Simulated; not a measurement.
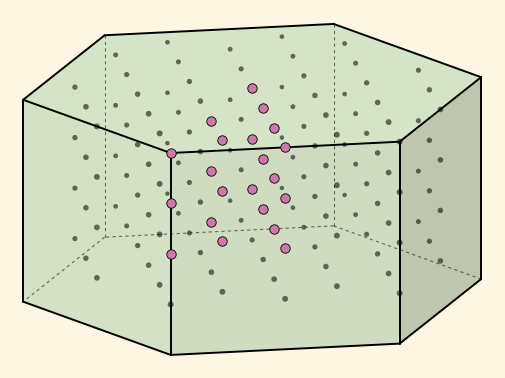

The Γ-centred 6×6×4 k-point mesh of a calculation on GaSb (DFT, PBE, plane waves, PAW), folded into the first Brillouin zone of the 4-atom cell that was run; each point of the zone's surface is drawn once. One point of each star is marked in colour. Space group P6_3mc. The structure was generated and need not be a known form of this composition.

```xyz
4
Lattice="4.3236 0.0000 0.0000 -2.1618 3.7444 0.0000 0.0000 0.0000 7.1200" Properties=species:S:1:pos:R:3 pbc="T T T"
Ga    0.0000    2.4963    0.0032
Ga    2.1618    1.2481    3.5632
Sb    0.0000    2.4963    2.6668
Sb    2.1618    1.2481    6.2268
```

Question: To how many irreducible points do the crystal's point group and time reversal reduce the mesh (magnetic order left aside)?

Answer: 21 of 144.

Question: List one member of each star with its weight, in the reciprocal vectors of this cell.

Answer:
```csv
k₁,k₂,k₃,weight
0,0,0,1
0,0,1/4,2
1/6,0,0,6
1/6,0,1/4,12
0,0,1/2,1
1/3,−1/6,0,6
1/6,0,1/2,6
1/3,−1/6,1/4,12
1/3,0,0,6
1/3,0,1/4,12
1/3,−1/6,1/2,6
1/3,0,1/2,6
1/2,−1/6,0,12
1/2,−1/6,1/4,24
1/2,0,0,3
1/2,−1/6,1/2,12
1/2,0,1/4,6
1/2,0,1/2,3
2/3,−1/3,0,2
2/3,−1/3,1/4,4
2/3,−1/3,1/2,2
```

Question: How fine is the mesh?

Answer: Spacing |bᵢ|/nᵢ = 0.280, 0.280, 0.221 1/Å (2π included).

Time and hardware: the PBE single point behind this (4 atoms in its input) needed 1.6 s of wall time on 4 threads (processor not recorded). Launch command: `dft run input.yaml --threads 4 --pin off --max-ram 3686MiB --backend cpu --events-out ev --progress --plain --runs-dir out`. The program was a development build.
